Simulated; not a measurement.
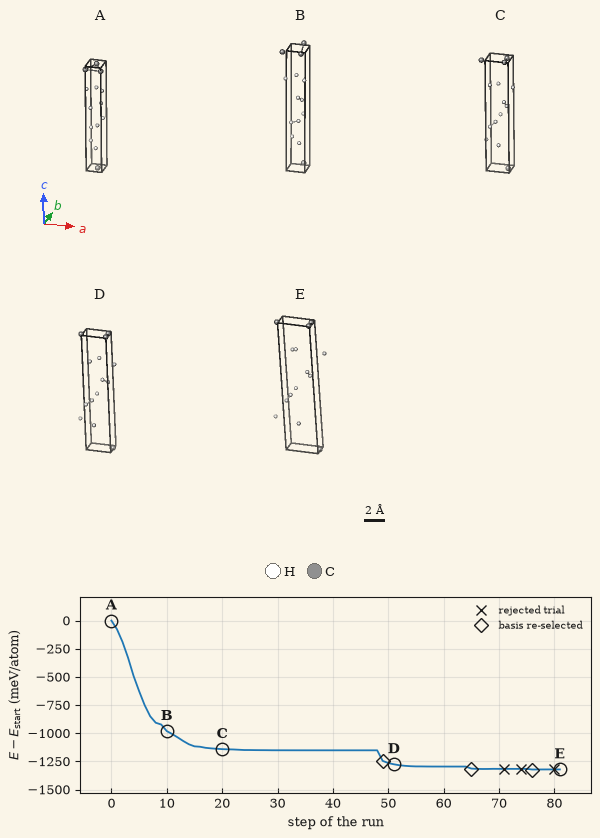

Frames of a relaxation of solid H₄C (built on the Li4Mg-166 type type), marked on the history of the run. The picture is a ball-and-stick view of the cell of the calculation, reduced to other axes, seen slightly off an axis. Lengths and directions refer to the drawn axes.

Case: shaken.

Computed with an electronic-structure code, DFT, PBEsol, plane waves, PAW. Settings: plane-wave cutoff 420 eV; k-point mesh 12 × 12 × 6; occupations fermi dirac; smearing width 0.05 eV; no spin polarisation; cell and atoms relaxed; force threshold 0.01 eV/Å; at most 120 steps.

Describe the path.

The run was cut off at its time limit before the relaxation converged, so the last structure is only a point on the way. After 75 accepted moves (81 points after the start) the energy has fallen by 1321 meV per atom. Largest force component: 2.7 eV/Å at the start, 0.0064 eV/Å at the end. Pressure: −1.36 GPa at the start and 0.01 GPa at the end. The line search rejected the trial steps at points 71, 74, 80 of the run, counted from 0. At 3 points the geometry stayed and the basis and grid were re-selected for the new cell (energy shift of 93.9 meV per atom at most each time). The atom that moves furthest relative to the cell is an H atom (2.14 Å roughly along −b). By element the largest moves are H 2.14 Å, C 1.34 Å. The drawn cell changes as follows: a 1.606 → 3.311 Å (+106.2 %), b 2.754 → 2.575 Å (−6.5 %), c 11.150 → 13.496 Å (+21.0 %), α 92.7° → 92.3°, β 93.3° → 97.3°, γ 91.1° → 90.3°; the volume changes by +132.0 %. Among the contacts that change: C–C 1.572 → 3.549 Å, C–C 1.813 → 3.557 Å, C–C 1.606 → 3.311 Å, H–H 1.651 → 0.759 Å. New near contacts form, among them: H–H (1.49 → 0.76 Å), H–H (1.51 → 0.76 Å), H–H (1.58 → 0.76 Å), H–H (1.65 → 0.76 Å). Near contacts open, among them: C–C (1.57 → 3.55 Å). Among the angles between lasting bonds that change: C–C–C 119.2° → 179.9°. The space group stays P1 (No. 1). Energy changes below include the shifts from bases selected anew. From step 0 to 10: an H atom moves most (0.79 Å), volume +25.0 %, energy −981 meV per atom. From step 10 to 20: an H atom moves most (0.72 Å), volume +16.1 %, energy −160 meV per atom. From step 20 to 51: an H atom moves most (0.87 Å), volume +11.5 %, energy −134 meV per atom. From step 51 to 81: an H atom moves most (0.48 Å), volume +43.4 %, energy −45.8 meV per atom.

```csv
step,"E − E(0), meV/atom","largest force component, eV/Å","pressure, GPa","volume, Å³/atom",note
0,0.00,2.7097,-1.36,4.917,
1,-76.59,3.6241,-0.92,4.898,
2,-189.02,4.4555,2.25,4.897,
3,-329.05,5.2503,6.48,4.941,
4,-491.21,4.6423,9.21,5.039,
5,-625.99,4.0878,8.08,5.166,
6,-750.46,2.2960,5.41,5.304,
7,-849.37,1.8010,4.70,5.464,
8,-906.80,1.7202,4.05,5.609,
9,-922.82,2.7156,2.12,5.833,
10,-981.22,1.6077,0.83,6.147,
14,-1098.11,1.3075,-0.23,7.200,
17,-1129.35,1.0377,-1.25,7.392,
21,-1142.93,0.4231,-0.67,7.172,
25,-1149.19,0.5396,-0.48,7.048,
29,-1151.19,0.0203,0.23,7.023,
32,-1151.43,0.0817,-0.12,7.061,
36,-1151.62,0.1029,0.00,7.057,
40,-1151.69,0.0260,0.02,7.053,
44,-1151.69,0.0222,-0.03,7.056,
47,-1151.70,0.0105,0.03,7.053,
51,-1275.51,0.1345,3.00,7.955,
55,-1294.57,0.3746,0.04,9.108,
59,-1295.71,0.0603,0.09,9.205,
62,-1295.83,0.0120,0.01,9.195,
66,-1316.43,0.0210,0.94,9.532,
70,-1316.39,0.0335,0.05,10.768,
74,-1315.26,0.5859,-0.37,10.780,rejected
77,-1321.91,0.0137,0.30,10.948,
81,-1321.31,0.0064,0.01,11.407,
```

Cost: the PBEsol relaxation behind this (10 atoms in its input) was stopped at its time limit after 25 min of wall time on 2 threads of Arm Neoverse V2, with a peak memory of 1.1 GiB. The command was `dft run input.yaml --threads 2 --pin off --max-ram 2211MiB --backend cpu --events-out ev --progress --plain --runs-dir out`. The host was shared, so the time is rough. The program was a development build.
